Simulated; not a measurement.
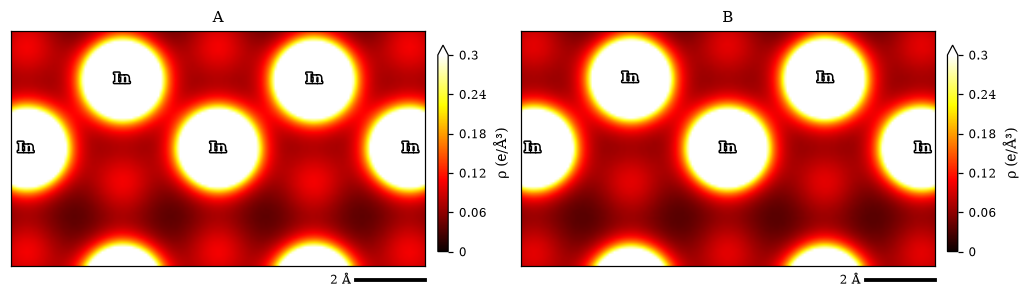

In. The valence pseudo-density of two cells that differ in size, on the (110) plane of each (indices in the axes of the calculation cell), at one length scale and on one colour scale: B has 30.1 Å³ an atom and A 28.9.

The calculation used DFT, BLYP, plane waves (420 eV) with PAW, scalar-relativistic.

Core electrons are frozen (PAW), and the valence fields are smoothed inside the atomic spheres.

Question: What changes from the larger cell to the smaller?

Answer: From the larger cell to the smaller, In–In goes from 3.47 to 3.43 Å, and the density at its midpoint from 0.1 to 0.11 e/Å³; the pressure goes from 1.1 to 2.3 GPa.

Of two timed runs behind this (BLYP equation of state), the shorter took 4.5 s of wall time and the longer 4.9 s, on 2 threads of Intel Xeon Platinum 8259CL (Skylake/Cascade Lake). Shared hosts; development build.
